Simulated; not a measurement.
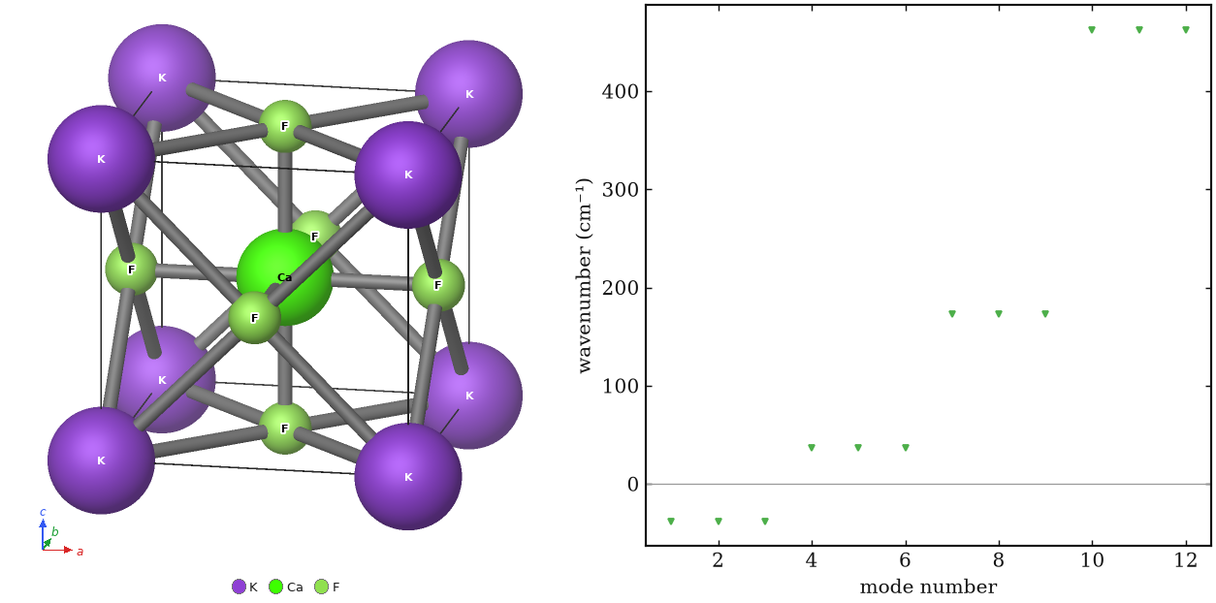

**Figure.** Zone-centre optical phonon frequencies (the three acoustic modes are left out) for KCaF₃, space group Pm-3m (No. 221) (cell built by us, not taken from a database). Imaginary frequencies are drawn as negative. The conventional cell is drawn beside the plot.

Three modes are imaginary, the softest at 38.3i cm⁻¹, so the structure is dynamically unstable. The highest mode lies at 462.5 cm⁻¹ (without the field of polar modes). The optical modes lie at 38.3i (×3), 36.8 (×3), 173.4 (×3), 462.5 (×3) cm⁻¹.

Method: harmonic phonon frequencies at the zone centre with atoms at rest in the given cell, without the long-range term of polar modes, the three translations left out, imaginary frequencies are negative; plane waves with PAW datasets, Γ-centred k mesh. Level: PBEsol, no spin polarisation.

wave cutoff 420 eV; k mesh 6×6×6; occupations fixed; pressure 2.3 GPa; phonon method linear response.

Starting cell:
```yaml
crystal:
  lattice:
    - [4.34820, 0.00000, 0.00000]
    - [0.00000, 4.34820, 0.00000]
    - [0.00000, 0.00000, 4.34820]
  atoms:
    - { symbol: K, position: [0.00000, 0.00000, 0.00000] }
    - { symbol: Ca, position: [0.50000, 0.50000, 0.50000] }
    - { symbol: F, position: [0.50000, 0.50000, 0.00000] }
    - { symbol: F, position: [0.50000, 0.00000, 0.50000] }
    - { symbol: F, position: [0.00000, 0.50000, 0.50000] }
```

The PBEsol phonon run behind this took 3.5 min on one thread of Intel Xeon at 2.5 GHz (Skylake/Cascade Lake), with a peak memory of 0.89 GiB. Command: `dft run input.yaml --threads 1 --pin off --max-ram 2560MiB --backend cpu --events-out ev --progress --plain --runs-dir out`. The host was shared, so the time is rough. The program was a development build.
